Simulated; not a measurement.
Structure of Se:

Space group Pm-3m (No. 221). a = 2.815 Å, b = 2.815 Å, c = 2.815 Å, α = 90.00°, β = 90.00°, γ = 90.00°
```csv
atom,site,symmetry,x,y,z
Se,1a,m-3m,0.0000,0.0000,0.0000
```

Basis of the simulation: the geometry relaxed with the program, DFT r2SCAN, scalar-relativistic, plane waves, PAW; the starting structure was generated, so it need not be a known form of this composition.

**Predict radii and indices of the first 5 visible rings (3 % of the strongest or more) for λ = 0.4133 Å and a flat detector at 200 mm.**

```tsv
ring	radius	2θ (°)	d (Å)	hkl
1	29.6 mm	8.42	2.81	100
2	42.2 mm	11.92	1.990	110
3	52.1 mm	14.61	1.625	111
4	60.7 mm	16.89	1.407	200
5	68.5 mm	18.90	1.259	210
```

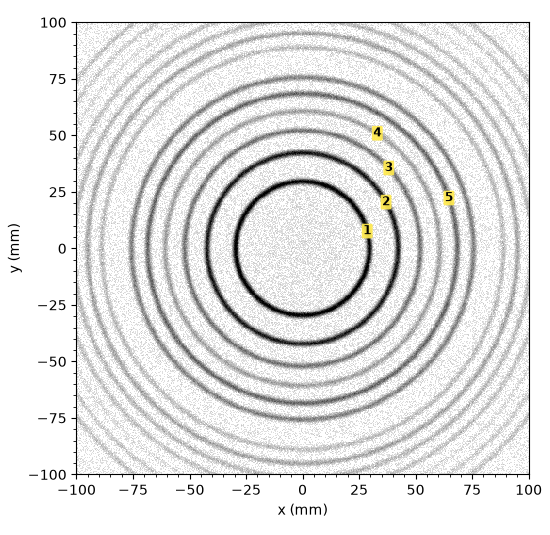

Simulated X-ray powder rings on a flat area detector normal to the beam: λ = 0.4133 Å, sample-to-detector distance 200 mm, axes in mm from the beam centre, for a fine-grained powder without texture. Kinematic intensities with B = 1.0 Å² for all atoms, without absorption; brightness goes as intensity to the power 0.5, clipped at the top, with counting noise. Reflections closer than the ring width show as one ring. The numbers mark the rings of the table.

Timing: the r2SCAN cell relaxation behind this took 84 s of wall time on one thread (processor not recorded). The program was a development build.
